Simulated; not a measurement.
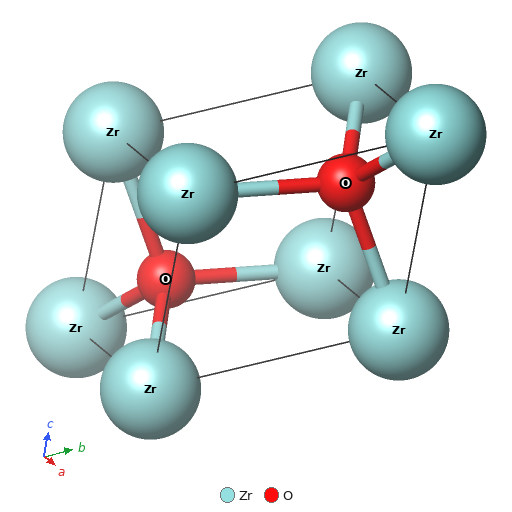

System: ZrO₂, space group Fm-3m (No. 225) (cell built by us, not taken from a database). The picture shows the cell.

Starting cell:
```yaml
crystal:
  lattice:
    - [0.00000, 2.53205, 2.53205]
    - [2.53205, 0.00000, 2.53205]
    - [2.53205, 2.53205, 0.00000]
  atoms:
    - { symbol: Zr, position: [0.00000, 0.00000, 0.00000] }
    - { symbol: O, position: [0.75000, 0.75000, 0.75000] }
    - { symbol: O, position: [0.25000, 0.25000, 0.25000] }
```

Calculation: Born effective charges by linear response at the zone centre, in units of the proton charge, Cartesian axes of the given cell; DFT, PBEsol, plane waves, PAW. Level: PBEsol, no spin polarisation.

```tsv
setting	value
periodic directions	3
potentials	PAW
wave cutoff	420 eV
k mesh	6×6×6
```

What does the calculation give for the mean Born effective charge of each atom? The cases: Zr; O 1; O 2.

The largest in size is that of Zr, 5.74 e, and the charges add up to 0.00 e. The charges are isotropic.

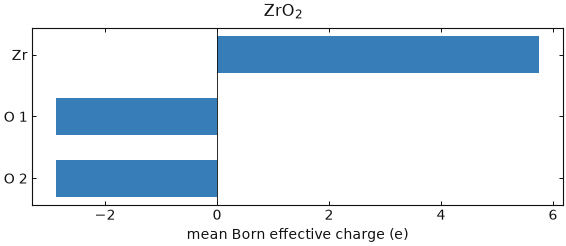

The PBEsol phonon run behind this needed 12 s of wall time on 2 threads of AMD EPYC 7R13 (Zen 3), with a peak memory of 0.56 GiB. Command: `dft run input.yaml --threads 2 --pin off --max-ram 29491MiB --backend cpu --events-out ev --progress --plain --runs-dir out`. The host was shared, and the program was a development build.
